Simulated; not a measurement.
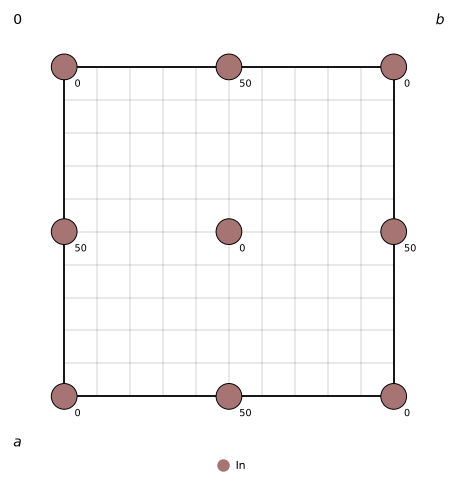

Plan of a unit cell projected along c (a down the page, b across); the numbers are heights in hundredths of c, and atoms on the cell's edges are repeated. The grid marks tenths of a and b. Source: the end point of a relaxation with DFT, r2SCAN, plane waves (500 eV) with PAW, scalar-relativistic; the starting structure was generated, so it need not be a known form of this composition. Geometry calculated from the standardised cell; symmetry tolerance 0.002 Å.

a = 4.715 Å, b = 4.715 Å, c = 4.715 Å, α = 90.00°, β = 90.00°, γ = 90.00°.

**What does the cell contain?**

4 In: In, Z = 4.

**Give the fractional coordinates of all atoms, to two places.**

| atom | x | y | z |
| --- | --- | --- | --- |
| In | 0.00 | 0.00 | 0.00 |
| In | 0.00 | 0.50 | 0.50 |
| In | 0.50 | 0.00 | 0.50 |
| In | 0.50 | 0.50 | 0.00 |

Timing: the r2SCAN relaxation behind this took 18 s of wall time on one thread of Intel Xeon Platinum 8259CL (Skylake/Cascade Lake). The host was shared, and the program was a development build.
